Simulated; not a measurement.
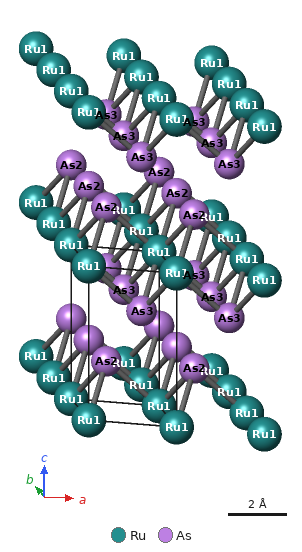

The starting point is a crystal of As2Ru (built on the CdI2 type). A ball-and-stick model of the cell of the calculation, repeated 2 × 3 × 2 with one cell outlined, seen slightly off an axis.

Computed with DFT PBEsol, scalar-relativistic, plane waves, PAW. Set-up: plane-wave cutoff 420 eV; k-point mesh 12 × 12 × 6; occupations gaussian; smearing width 0.05 eV; no spin polarisation.

Now this is done to it. The volume is changed by +4.0 %. The cell's shape and the atoms are relaxed at that volume.

The input:
```yaml
crystal:
  lattice:
    - [3.2530912259, 0.0, 0.0]
    - [-1.626545613, 2.8172596424, 0.0]
    - [0.0, 0.0, 5.5472924214]
  atoms:
    - { symbol: Ru, position: [0.0, 0.0, 0.0] }
    - { symbol: As, position: [0.3333333333, 0.6666666667, 0.3029174063] }
    - { symbol: As, position: [0.6666666667, 0.3333333333, 0.6970825937] }
basis:
  ecutwfc: 420
  ecutrho_ratio: 4
kpoints:
  mp_grid: { grid: [12, 12, 6] }
hamiltonian:
  xc: pbesol
scf:
  occupations: { method: gaussian, width: 0.05 }
output:
  forces: true
  stress: true
  eigenvalues: true
relax:
  f_tol: 0.01
  max_steps: 40
  cell: { stress_tol: 0.1, fix: [volume] }
```

Launched with:
```bash
dft run input.yaml --threads 4 --pin off --max-ram 4096MiB --backend cpu --events-out ev --progress --plain --runs-dir out
```

### What is the effect?

Cell: a = b 3.212 → 3.251 Å (+1.2 %), c 5.470 → 5.556 Å (+1.6 %). Volume +4.0 %. The largest moves relative to the cell, 0.029 Å, are those of As2 and As3. As3 goes along +c. Ru stays in place. Some distances before and after: As–Ru 2.496 → 2.511 Å. The space group stays P-3m1 (No. 164). Energy change: +8.7 meV per atom. Pressure: 0.0 GPa before, −4.1 GPa after. Both are metals.

Drawn alike, the variant:

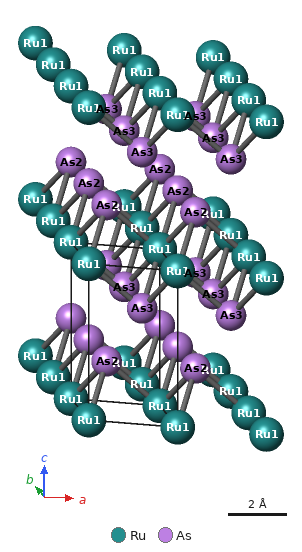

Wall time of the runs with 3 atoms in the input: PBEsol fixed-volume relaxation, 9.1 s; PBEsol cell relaxation, 20 s. They ran on 4 threads (processor not recorded). The times give a sense of scale, and aren't a controlled comparison. The program was a development build.
